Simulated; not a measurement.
Structure (in its standard cell), the end point of a relaxation with the program, DFT, r2SCAN, plane waves (500 eV) with PAW, scalar-relativistic; the starting structure was generated, so it need not be a known form of this composition:

```
CELL_PARAMETERS angstrom
5.02620 0.00000 0.00000
0.00000 5.02620 0.00000
0.00000 0.00000 5.02620
ATOMIC_POSITIONS crystal
Ni 0.75000 0.75000 0.75000
Ni 0.00000 0.50000 0.00000
Ni 0.75000 0.25000 0.25000
Ni 0.00000 0.00000 0.50000
Ni 0.25000 0.75000 0.25000
Ni 0.50000 0.50000 0.50000
Ni 0.25000 0.25000 0.75000
Ni 0.50000 0.00000 0.00000
```

What does the kinematic electron diffraction pattern along [111] look like at 100 kV (B = 0.5 Å²)?

Answer. The spots form a hexagonal net with both shortest vectors at d = 1.78 Å, 60.0° apart. They are -2 2 0 and -2 0 2. The pattern has symmetry 6mm. The lattice centring (F) removes all reflections that break h + k = 2n, h + l = 2n.

Strongest reflections with d > 0.80 Å, one of each family (|F|² from tabulated Gaussian fits of the electron scattering factors, times a small damping for the curvature of the Ewald sphere):

| hkl | d (Å) | I (strongest = 100) |
| --- | --- | --- |
| 2 0 -2 | 1.777 | 100 |
| 4 -2 -2 | 1.026 | 27 |
| 4 0 -4 | 0.889 | 17 |

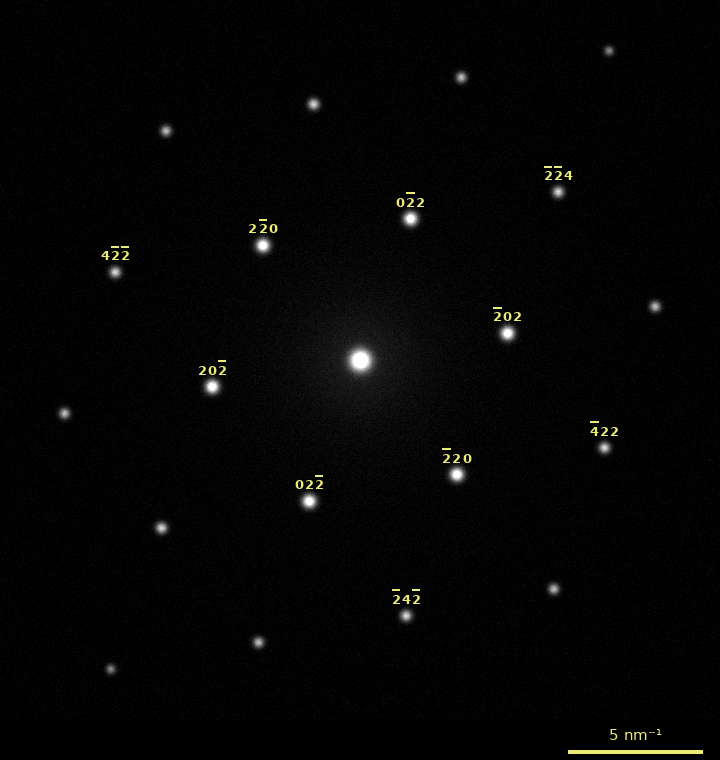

Calculated pattern, seen from the source side with [111] pointing towards the source.

Cost: the r2SCAN relaxation behind this (2 atoms in its input) needed 2.3 min (wall time) on one thread of Intel Xeon Platinum 8259CL (Skylake/Cascade Lake). Command: `dft run input.yaml --threads 1 --pin off --max-ram 3584MiB --backend cpu --events-out ev --progress --plain --runs-dir out`. The host was shared, so the time is rough. The program was a development build.
